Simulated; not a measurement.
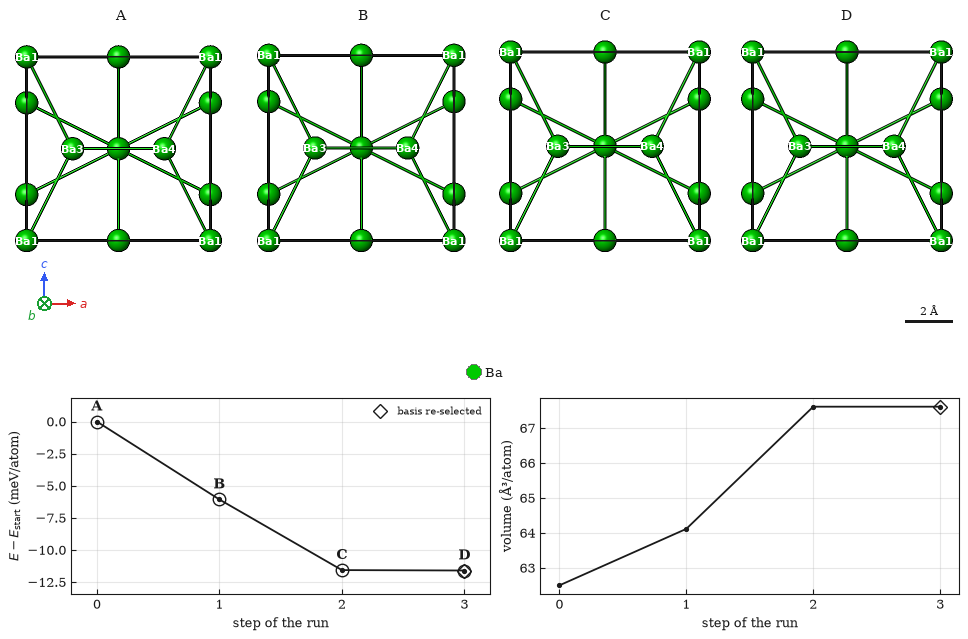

Frames of a relaxation of crystalline Ba (a generated structure, set up in Pm-3n), marked on the history of the run. Style: ball-and-stick. Shown: the cell of the calculation, along the b axis.

Phase: A15.

These are results of DFT, BLYP, plane waves (420 eV) with PAW, scalar-relativistic, not measurements. (plane-wave cutoff 420 eV; k-point mesh 4 × 4 × 4; occupations fermi dirac; smearing width 0.1 eV; no spin polarisation; cell and atoms relaxed; force threshold 0.01 eV/Å; at most 60 steps)

Q: Describe the path.

A: No atom moves by more than 0.005 Å relative to the cell. Cell: a = b = c 7.937 → 8.148 Å (+2.7 %). Volume +8.2 %. Near-neighbour distances that change, for instance: Ba–Ba 4.437 → 4.555 Å, Ba–Ba 3.969 → 4.074 Å. The space group stays Pm-3n (No. 223). The energy falls by 11.6 meV per atom in 2 accepted moves (3 points after the start). All forces vanish by symmetry, so only the cell relaxes. The pressure goes from 0.72 to 0.04 GPa. The SCF was repeated once at an unchanged geometry on a basis and grid sized afresh for the cell, which shifted the energy by less than 0.05 meV per atom at most. Cost: 23 s on 4 threads of Arm Neoverse V2, with other jobs on the host, peak memory 1.2 GiB. From step 0 to 1: volume +2.6 %, energy −6.1 meV per atom. From step 1 to 2: volume +5.5 %, energy −5.5 meV per atom. From step 2 to 3: energy 0.0 meV per atom.

```json
{"step": "0", "E − E(0), meV/atom": "0.00", "pressure, GPa": "0.72", "volume, Å³/atom": "62.500", "note": ""}
{"step": "1", "E − E(0), meV/atom": "-6.06", "pressure, GPa": "0.48", "volume, Å³/atom": "64.117", "note": ""}
{"step": "2", "E − E(0), meV/atom": "-11.56", "pressure, GPa": "0.04", "volume, Å³/atom": "67.612", "note": ""}
{"step": "3", "E − E(0), meV/atom": "-11.59", "pressure, GPa": "0.04", "volume, Å³/atom": "67.612", "note": "same geometry, new basis"}
```
